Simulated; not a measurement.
System: CaTiO₃, space group Pm-3m (No. 221) (cell built by us, not taken from a database).

Input file:
```
crystal:
  lattice:
    - [3.8410319928, 0.0, 0.0]
    - [0.0, 3.8410319928, 0.0]
    - [0.0, 0.0, 3.8410319928]
  atoms:
    - { symbol: Ca, position: [0.0, 0.0, 0.0] }
    - { symbol: Ti, position: [0.5, 0.5, 0.5] }
    - { symbol: O, position: [0.5, 0.5, 0.0] }
    - { symbol: O, position: [0.5, 0.0, 0.5] }
    - { symbol: O, position: [0.0, 0.5, 0.5] }
kpoints:
  mp_grid: { grid: [6, 6, 6] }
hamiltonian:
  xc: pbesol
scf:
  occupations: { method: fixed }
phonons:
  method: dfpt
  dielectric: true
  qpoints: [[0, 0, 0]]
  rigid_motions: translations
```

Run as:
```bash
dft run input.yaml --threads 4 --pin off --max-ram 7372MiB --backend cpu --events-out ev --progress --plain --runs-dir out
```

How it was computed, with an electronic-structure code: Born effective charges by linear response at the zone centre, in units of the proton charge, Cartesian axes of the given cell; DFT, PBEsol, plane waves, PAW. Level: PBEsol, no spin polarisation.

periodic directions 3; potentials PAW; wave cutoff 420 eV; k mesh 6×6×6.

Describe the result: the mean Born effective charge of each atom. The cases: Ca; Ti; O 1; O 2; O 3.

The largest in size is that of Ti, 7.22 e, and the charges add up to 0.00 e. O 1, O 2 and O 3 are equally anisotropic; for O 1: its diagonal components run from −5.76 to −2.02 e.

```csv
atom,mean Born effective charge (e),Born charge xx (e),Born charge zz (e)
Ca,2.6,2.576,2.576
Ti,7.2,7.220,7.220
O 1,-3.3,-2.017,-5.762
O 2,-3.3,-2.017,-2.017
O 3,-3.3,-5.762,-2.017
```

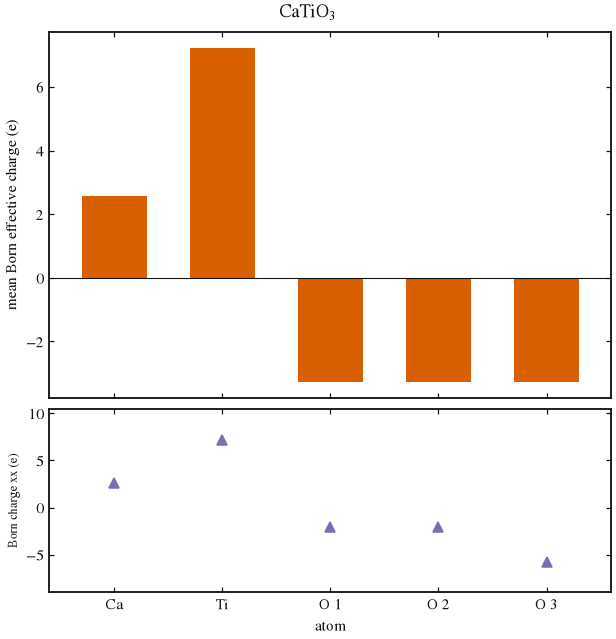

Cost: the PBEsol phonon run behind this needed 20 s of wall time on 4 threads of Intel Xeon at 2.6 GHz (Ice Lake), with a peak memory of 0.83 GiB. The host was shared, and the program was a development build.
